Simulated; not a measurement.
```cif
data_structure
_symmetry_space_group_name_H-M 'P 1'
_symmetry_Int_Tables_number 1
_cell_length_a 3.0258
_cell_length_b 5.5190
_cell_length_c 16.1358
_cell_angle_alpha 90.000
_cell_angle_beta 90.000
_cell_angle_gamma 90.000
_cell_volume 269.46
loop_
_atom_site_label
_atom_site_type_symbol
_atom_site_fract_x
_atom_site_fract_y
_atom_site_fract_z
_atom_site_occupancy
Al1 Al 0.00000 0.00000 0.41049 1
Al2 Al 0.00000 0.00000 0.58951 1
In1 In 0.00000 0.00000 0.00000 1
In2 In 0.00000 0.00000 0.21104 1
In3 In 0.00000 0.00000 0.78896 1
Sb1 Sb 0.00000 0.50000 0.10016 1
Sb2 Sb 0.00000 0.50000 0.30909 1
Sb3 Sb 0.00000 0.50000 0.50000 1
Sb4 Sb 0.00000 0.50000 0.69091 1
Sb5 Sb 0.00000 0.50000 0.89984 1
```

Space group Pmmm; a structure generated by program, which may or may not match a known phase.

Method: DFT PBE, scalar-relativistic, plane waves, PAW.

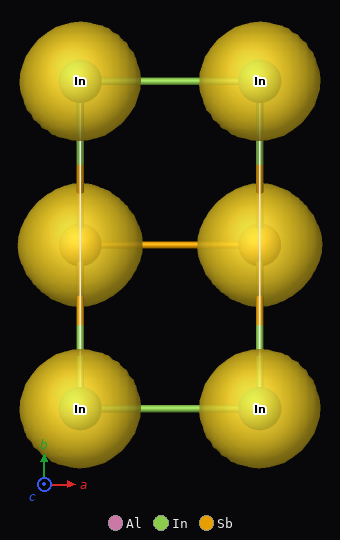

Al₂In₃Sb₅. Isosurface of the valence pseudo-density at 0.5 e/Å³ (yellow), seen along the c axis. Sticks mark near contacts.

Core electrons are frozen (PAW), and the valence fields are smoothed inside the atomic spheres.

Question: How is the density connected at this value?

Answer: At this value the density breaks into separate islands; it holds about 70 % of the electrons treated as valence (semicore included). It bridges none of the near contacts. It is pinched off along the sampled Al–Al (2.89 Å), In–In (3.03 Å), Sb–Sb (3.03 Å) and Al–Sb (3.11 Å) contacts. On the grid the lowest density along these lines, outside the cores, is 0.18 e/Å³ (Al–Al, 2.89 Å), 0.22 e/Å³ (In–In, 3.03 Å), 0.28 e/Å³ (Sb–Sb, 3.03 Å) and 0.17 e/Å³ (Al–Sb, 3.11 Å).

Run time: the PBE cell relaxation behind this (10 atoms in its input) took 58 min of wall time on one thread of Intel Xeon at 2.5 GHz (Skylake/Cascade Lake), with a peak memory of 1.5 GiB. Launch command: `dft run input.yaml --threads 1 --pin off --max-ram 2560MiB --backend cpu --events-out ev --progress --plain --runs-dir out`. The host was shared, so the time is rough. The program was a development build.
